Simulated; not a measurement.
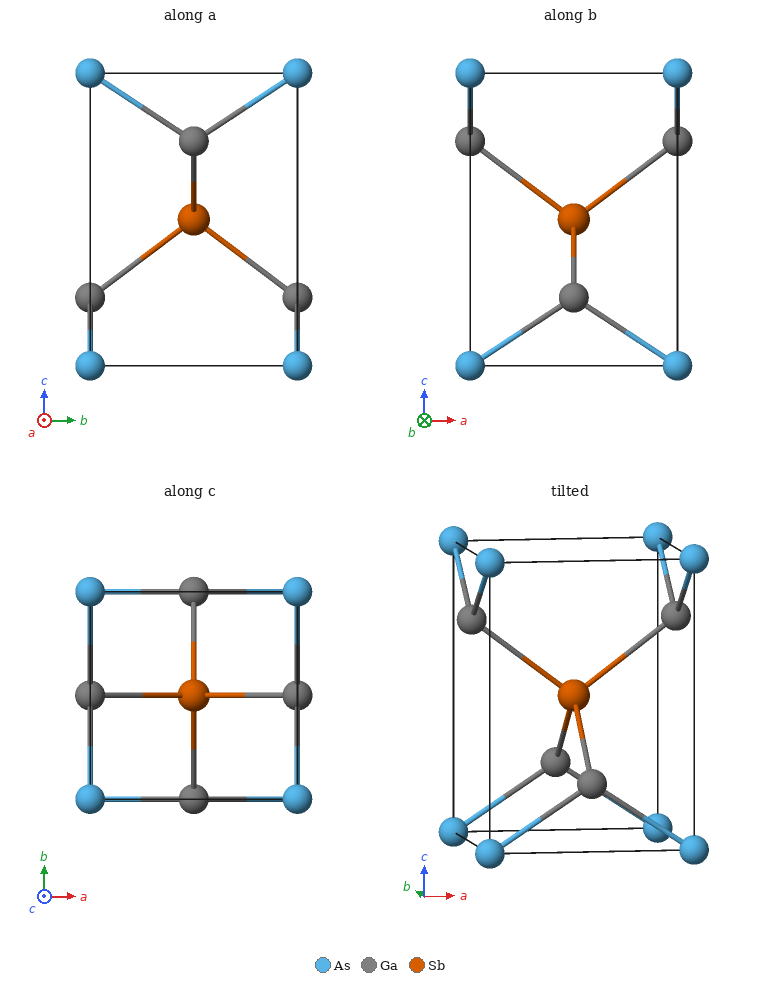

Structure drawing (ball-and-stick), viewed along the a axis, along the b axis, along the c axis and slightly off an axis. Lines trace the edges of the conventional unit cell.

Lattice parameters: a = 4.1783 Å, b = 4.1783 Å, c = 5.8968 Å, α = 90.000°, β = 90.000°, γ = 90.000°.

Question: Express the structure as a CIF with its space group and independent sites, with free fractional coordinates to two decimals.

Answer:
```cif
data_structure
_symmetry_space_group_name_H-M 'P -4 m 2'
_symmetry_Int_Tables_number 115
_cell_length_a 4.1783
_cell_length_b 4.1783
_cell_length_c 5.8968
_cell_angle_alpha 90.000
_cell_angle_beta 90.000
_cell_angle_gamma 90.000
_cell_volume 102.95
loop_
_atom_site_label
_atom_site_type_symbol
_atom_site_symmetry_multiplicity
_atom_site_Wyckoff_symbol
_atom_site_fract_x
_atom_site_fract_y
_atom_site_fract_z
_atom_site_occupancy
As1 As 1 a 0.00 0.00 0.00 1
Ga1 Ga 2 g 0.00 0.50 0.77 1
Sb1 Sb 1 c 0.50 0.50 0.50 1
```

The structure was taken from a structure type filled with these elements by a generator (whether the compound takes this form wasn't checked). Earlier steps of the study may have refined or changed the cell and positions. An electronic-structure calculation with the program was run on it.

Time and hardware: the PBE band structure behind this (4 atoms in its input) took 13 s on 2 threads (processor not recorded). The program was a development build.
